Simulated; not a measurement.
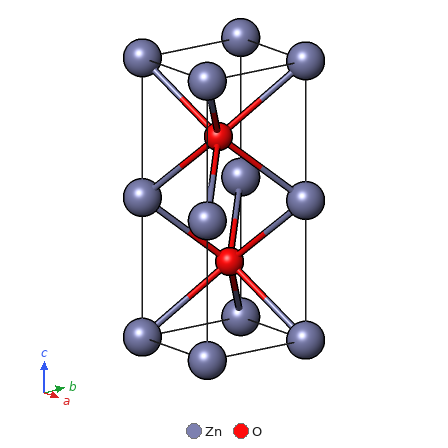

System: ZnO, space group P6_3/mmc (No. 194) (cell built by us, not taken from a database). The picture shows the cell.

Input file:
```
crystal:
  lattice:
    - [2.9776189452, 0.0, 0.0]
    - [-1.4888094726, 2.5786936493, 0.0]
    - [0.0, 0.0, 5.119225811]
  atoms:
    - { symbol: Zn, position: [0.0, 0.0, 0.0] }
    - { symbol: Zn, position: [0.0, 0.0, 0.5] }
    - { symbol: O, position: [0.3333333333, 0.6666666667, 0.25] }
    - { symbol: O, position: [0.6666666667, 0.3333333333, 0.75] }
kpoints:
  mp_grid: { grid: [9, 9, 4] }
hamiltonian:
  xc: pbesol
scf:
  occupations: { method: fixed }
phonons:
  method: dfpt
  dielectric: true
  qpoints: [[0, 0, 0]]
  rigid_motions: translations
```

Launched with:
```bash
dft run input.yaml --threads 2 --pin off --max-ram 2211MiB --backend cpu --events-out ev --progress --plain --runs-dir out
```

Method: Born effective charges by linear response at the zone centre, in units of the proton charge, Cartesian axes of the given cell; DFT, PBEsol, plane waves, PAW. Level: PBEsol, no spin polarisation.

- periodic directions: 3
- potentials: PAW
- wave cutoff: 420 eV
- k mesh: 9×9×4

What does the calculation give for the mean Born effective charge of each atom? The cases: Zn 1; Zn 2; O 1; O 2.

All are equal in size, 2.39 e, and the charges add up to 0.00 e. The diagonal components of each atom differ by at most 0.10 e.

```tsv
atom	mean Born effective charge (e)	Born charge xx (e)	Born charge zz (e)
Zn 1	2.39	2.361	2.462
Zn 2	2.39	2.361	2.462
O 1	-2.39	-2.361	-2.462
O 2	-2.39	-2.361	-2.462
```

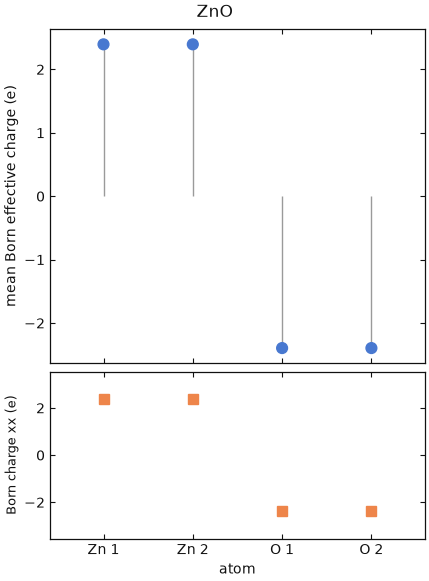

Keep in mind: response not fully shown to be converged on the k mesh.

Time and hardware: the PBEsol phonon run behind this took 88 s (wall time) on 2 threads of Arm Neoverse V1, with a peak memory of 0.95 GiB. The host was shared, and the program was a development build.
